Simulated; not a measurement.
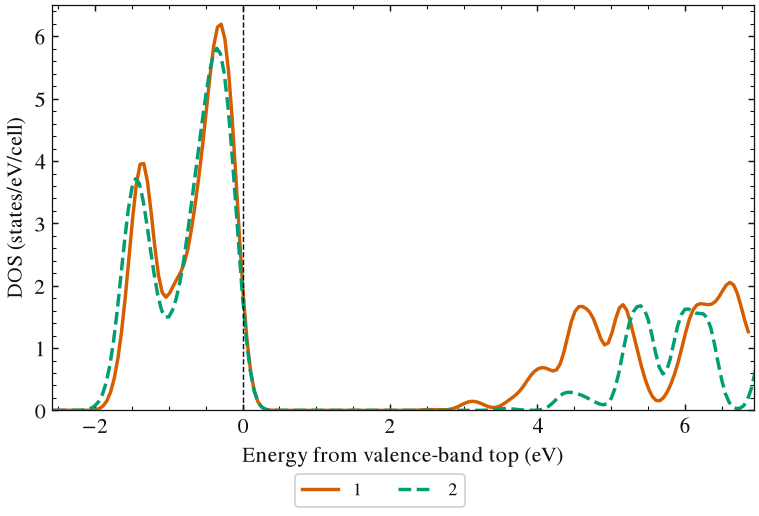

Total densities of states of Na₂S, space group R-3m (No. 166), 3 atoms in the cell, antifluorite type, epitaxial (111) strain −1.5%, by two methods on the same cell. The curves are built from the levels of the k mesh with Gaussians 0.3 eV wide, which also blur the band edges. Each is counted from its own valence-band top.

Question: Which curve is which? The methods: HSE06, PBE.

Answer: 1 is PBE; 2 is HSE06. PBE gives a gap of 2.57 eV and HSE06 gives a gap of 3.57 eV.

Settings. PBE: DFT, PBE, plane waves, PAW, no spin polarisation, 8×8×8 k mesh, 420 eV cutoff. HSE06: DFT, HSE06, plane waves, PAW, no spin polarisation, 6×6×6 k mesh, 420 eV cutoff.

Wall time of the runs with 3 atoms in the input: PBE single point, 1.5 s; HSE06 single point, 39 s. They ran on 4 threads of Arm Neoverse V1. This isn't a like-for-like benchmark. The hosts were shared, and the program was a development build.
